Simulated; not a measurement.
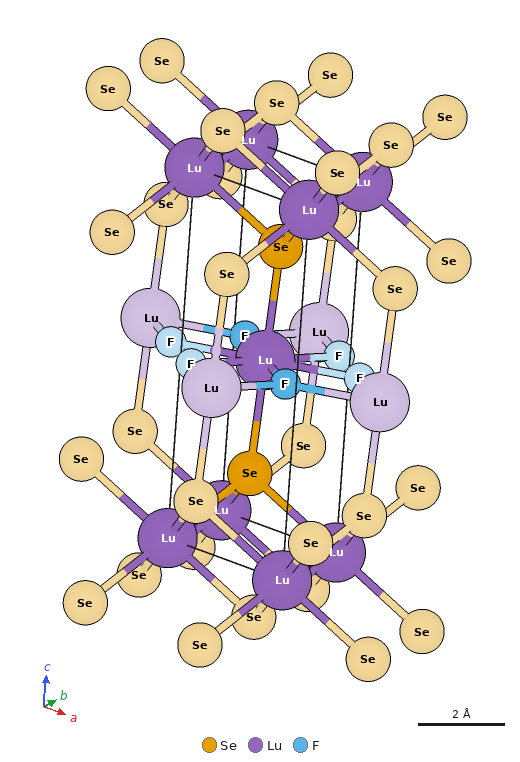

This ball-and-stick model is shown slightly off an axis. The edges of the simulation cell are marked. Periodic images bonded to atoms of the box are shown as well, in fainter colours.

```yaml
crystal:
  lattice:
    - [4.07309, 0.00000, 0.00000]
    - [-2.03654, 3.52740, 0.00000]
    - [-2.03654, 1.17580, 8.41309]
  atoms:
    - { symbol: Se, position: [0.39110, 0.60890, 0.17330] }
    - { symbol: Se, position: [0.60890, 0.39110, 0.82670] }
    - { symbol: Lu, position: [0.50000, 0.50000, 0.50000] }
    - { symbol: F, position: [0.16730, 0.83270, 0.50190] }
    - { symbol: F, position: [0.83270, 0.16730, 0.49810] }
    - { symbol: Lu, position: [0.00000, 0.00000, 0.00000] }
```

The calculation used DFT, PAW plane waves, PBE, with E_cut = 420 eV, Brillouin-zone sampling on a 7×7×3 mesh, Fermi-Dirac smearing of 0.1 eV, no spin polarisation.

### How are the electrons shared out in a Bader analysis?

Lu +1.84 to +2.21 e; Se -1.22 e; F -0.80 e.

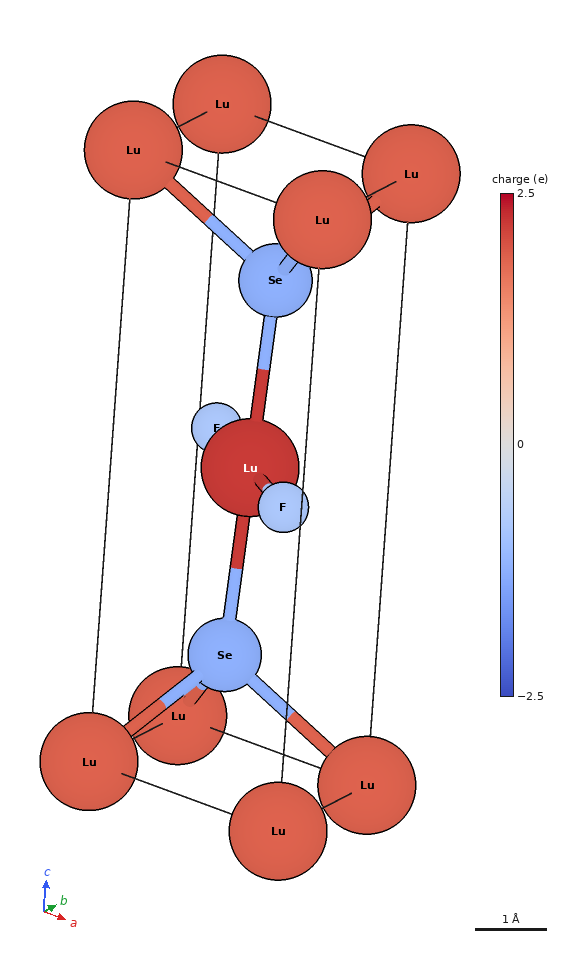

The atoms coloured by those charges.

The model is a generated cell, made by putting these elements into a known structure type (the compound may or may not exist in this form); its atoms and cell weren't optimised. It was run through an electronic-structure code as a DFT input.

Timing: the run behind this (6 atoms in its input) needed 89 s (wall time) on one thread (processor not recorded). The program was a development build.
